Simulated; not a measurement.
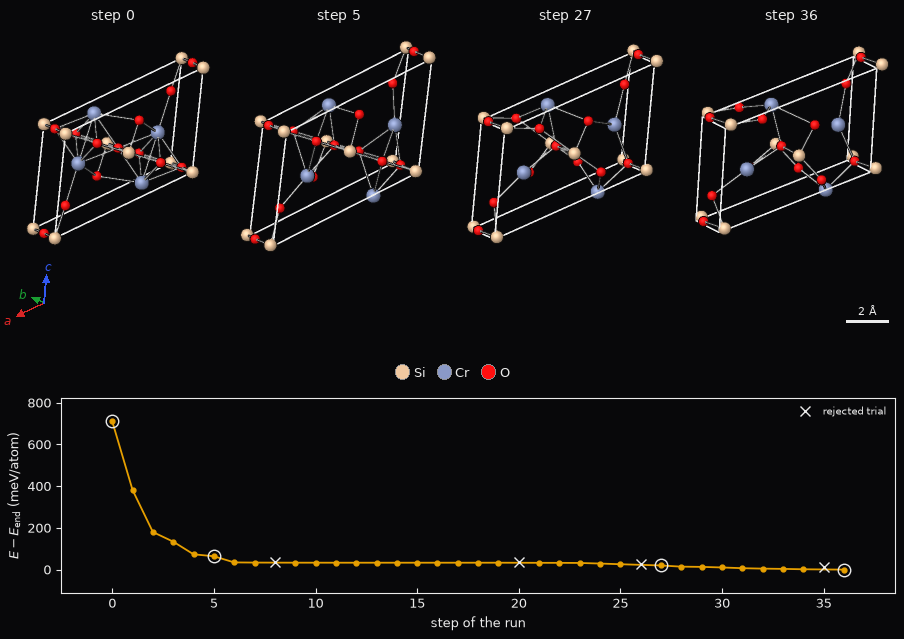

Frames of a relaxation of a crystal of Cr₂SiO₄ (a generated structure, set up in I4/mmm), marked on the history of the run. A ball-and-stick model of the cell of the calculation, seen slightly off an axis.

The start is a swapped structure.

Level of theory: DFT, PAW plane waves, PBE+U.

Input file:
```yaml
crystal:
  lattice:
    - [1.69549209, 5.08647627, -5.04783351]
    - [3.39098418, 0.0, 0.0]
    - [-1.69549209, 1.69549209, 5.04783351]
  atoms:
    - { symbol: Si, position: [0.0, 0.0, 0.0] }
    - { symbol: Si, position: [0.5, 0.0, 0.5] }
    - { symbol: Cr, position: [0.313, 0.374, 0.061], spin: 3.0 }
    - { symbol: Cr, position: [0.813, 0.374, 0.561], spin: 3.0 }
    - { symbol: Cr, position: [0.187, 0.626, 0.439], spin: 3.0 }
    - { symbol: Cr, position: [0.687, 0.626, 0.939], spin: 3.0 }
    - { symbol: O, position: [0.25, 0.0, 0.25] }
    - { symbol: O, position: [0.75, 0.0, 0.75] }
    - { symbol: O, position: [0.0, 0.5, 0.0] }
    - { symbol: O, position: [0.5, 0.5, 0.5] }
    - { symbol: O, position: [0.41765, 0.1647, 0.74705] }
    - { symbol: O, position: [0.91765, 0.1647, 0.24705] }
    - { symbol: O, position: [0.08235, 0.8353, 0.75295] }
    - { symbol: O, position: [0.58235, 0.8353, 0.25295] }
  symmetry: { detect: false, time_reversal: true }
kpoints:
  mp_grid: { grid: [6, 6, 6], shift: [0, 0, 0] }
magnetization:
  spin_polarized: true
scf:
  occupations: { method: cold, width: 0.2374 }
  lower_state_search: "off"
hamiltonian:
  pseudopotentials: { kind: paw }
  xc: pbe
  hubbard:
    projectors: all-electron-ortho-atomic
    sites: [{ species: Cr, l: d, u_eff: 5.31 }]
basis:
  ecutwfc: 420
  fft_grid_basis: typed
relax:
  max_steps: 60
  cell: { p_target: 0.0 }
  f_tol: 0.03
output:
  forces: true
  stress: true
  eigenvalues: true
  bader: false
  populations: true
  elf: true
  write_potential: true
  volumetric_format: npy
  dos:
    e_range: [-12, 8]
    de: 0.05
    projected: { site_lists: { Cr: [Cr], O: [O], Si: [Si] } }
  write_density: true
checkpoint:
  read: saved_state
```

Launched with:
```bash
dft run input.yaml --threads 2 --pin off --max-ram 4096MiB --backend cpu --events-out ev --progress --plain --runs-dir out
```

Q: What happens along the run?

A: The run was cut off at its time limit before the relaxation converged, so the last structure is only a point on the way. The energy falls by 710 meV per atom in 32 accepted moves (36 points after the start). Largest force component: 5.2 eV/Å at the start, 0.089 eV/Å at the end. The pressure goes from 64.75 to 0.52 GPa. The line search rejected the trial steps at points 8, 20, 26, 35 of the run, counted from 0. O7 moves most relative to the cell: 1.11 Å along [2 −3 −2]. Largest moves by element: O 1.11 Å, Cr 0.76 Å, Si 0.33 Å. The drawn cell changes as follows: a 7.364 → 7.847 Å (+6.6 %), b 3.391 → 3.810 Å (+12.4 %), c 5.588 → 5.635 Å (+0.8 %), α 107.7° → 108.3°, β 118.7° → 112.0°, γ 76.7° → 78.1°; the volume changes by +27.1 %. Among the contacts that change: Cr3–O14 2.428 → 4.119 Å, Cr6–O7 4.140 → 2.540 Å, Cr6–O12 2.414 → 3.984 Å, Cr5–O7 2.139 → 3.636 Å. Near contacts open: Cr3–O10 (2.11 → 3.27 Å), Cr3–O14 (2.43 → 3.87 Å), Cr3–O14 (2.43 → 4.12 Å), Cr4–Cr6 (2.54 → 3.33 Å). Among the angles between lasting bonds that change: Si1–O12–Cr4 179.5° → 105.5°, O14–Cr4–O14 88.5° → 139.3°, Cr4–O14–Cr4 88.5° → 139.3°. The space group stays P1 (No. 1). The program noted that the start was displaced slightly to test its symmetry, and that the starting moments weren't kept. The run took 59 min on 2 threads of Intel(R) Xeon(R) 6975P-C (Granite Rapids), with other jobs on the host, peak memory 2 GiB. From step 0 to 5: Cr atoms move most (0.71 Å), volume +22.2 %, energy −646 meV per atom. From step 5 to 27: O7 moves most (0.60 Å), volume +1.2 %, energy −44.2 meV per atom. From step 27 to 36: O7 moves most (0.51 Å), volume +2.8 %, energy −19.9 meV per atom.

| step | E − E(0), meV/atom | largest force component, eV/Å | pressure, GPa | volume, Å³/atom | note |
| --- | --- | --- | --- | --- | --- |
| 0 | 0.00 | 5.2372 | 64.75 | 8.292 |  |
| 1 | -328.87 | 3.1865 | 28.46 | 9.130 |  |
| 2 | -530.27 | 1.5071 | 3.37 | 9.879 |  |
| 3 | -576.29 | 0.7881 | -2.19 | 10.087 |  |
| 4 | -636.94 | 1.0561 | 1.97 | 9.997 |  |
| 5 | -646.27 | 1.1037 | 3.88 | 10.134 |  |
| 6 | -675.80 | 0.2212 | 0.10 | 10.264 |  |
| 7 | -676.58 | 0.2188 | 0.51 | 10.260 |  |
| 8 | -676.19 | 0.2305 | 0.61 | 10.248 | rejected |
| 9 | -677.08 | 0.0622 | -0.08 | 10.289 |  |
| 10 | -677.09 | 0.0547 | -0.05 | 10.292 |  |
| 11 | -677.21 | 0.0463 | 0.07 | 10.289 |  |
| 13 | -677.20 | 0.0168 | -0.02 | 10.296 |  |
| 14 | -677.20 | 0.0077 | 0.01 | 10.296 |  |
| 15 | -677.20 | 0.0086 | -0.01 | 10.298 |  |
| 17 | -677.20 | 0.0038 | 0.00 | 10.298 |  |
| 18 | -677.20 | 0.0114 | -0.01 | 10.299 |  |
| 20 | -675.54 | 0.4879 | -0.55 | 10.324 | rejected |
| 21 | -677.73 | 0.1343 | -0.23 | 10.313 |  |
| 22 | -677.86 | 0.1844 | -0.25 | 10.314 |  |
| 24 | -681.26 | 0.3612 | 0.49 | 10.292 |  |
| 25 | -684.49 | 0.7273 | 1.78 | 10.246 |  |
| 26 | -682.61 | 0.9169 | -4.01 | 10.523 | rejected |
| 28 | -696.16 | 0.3724 | 1.41 | 10.317 |  |
| 29 | -697.22 | 0.3335 | -1.16 | 10.453 |  |
| 31 | -703.52 | 0.2327 | 0.04 | 10.491 |  |
| 32 | -705.60 | 0.3120 | 1.43 | 10.399 |  |
| 33 | -706.86 | 0.2679 | -1.07 | 10.525 |  |
| 35 | -699.91 | 2.3306 | 2.16 | 10.518 | rejected |
| 36 | -710.36 | 0.0890 | 0.52 | 10.541 |  |
